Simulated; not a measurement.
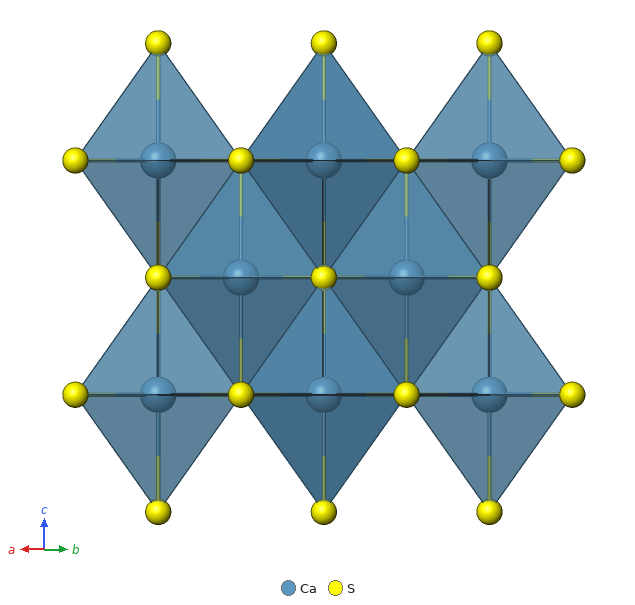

Drawn in the polyhedral manner and seen along [110]. Thin lines show the conventional unit cell, with boundary atoms drawn in all their periodic places. Some atoms of the next cells are drawn as well.

Unit-cell dimensions: a = 5.686 Å, b = 5.686 Å, c = 5.686 Å, α = 90.00°, β = 90.00°, γ = 90.00°.

The bonds drawn are Ca–S up to 3.58 Å (cut-off distances).

The composition is CaS.

Identify the Bravais lattice.

Answer. Face-centred cubic.

What lies around Ca?

Answer. Six S in an octahedral arrangement at about 2.8 Å.

Which atoms are bonded to S?

Answer. Each S has six Ca in an octahedral arrangement at about 2.8 Å.

In how many dimensions do the bonds extend?

Answer. The bonds build a three-dimensional framework.

State the type of polyhedra and their mode of sharing.

Answer. The polyhedra are CaS6 octahedra; they share corners and edges.

Its origin is a structure as deposited in the Crystallography Open Database. Earlier steps of the study may have refined or changed the cell and positions. It was run through an electronic-structure code as a DFT input.

Cost: a run of the calculation behind this (16 atoms in its input) took 32 s of wall time on one thread of Intel Xeon 6975P-C (Granite Rapids). Command: `dft run input.yaml --threads 1 --pin off --max-ram 2560MiB --backend cpu --events-out ev --progress --plain --runs-dir out`. The host was shared with other jobs. The program was a development build.
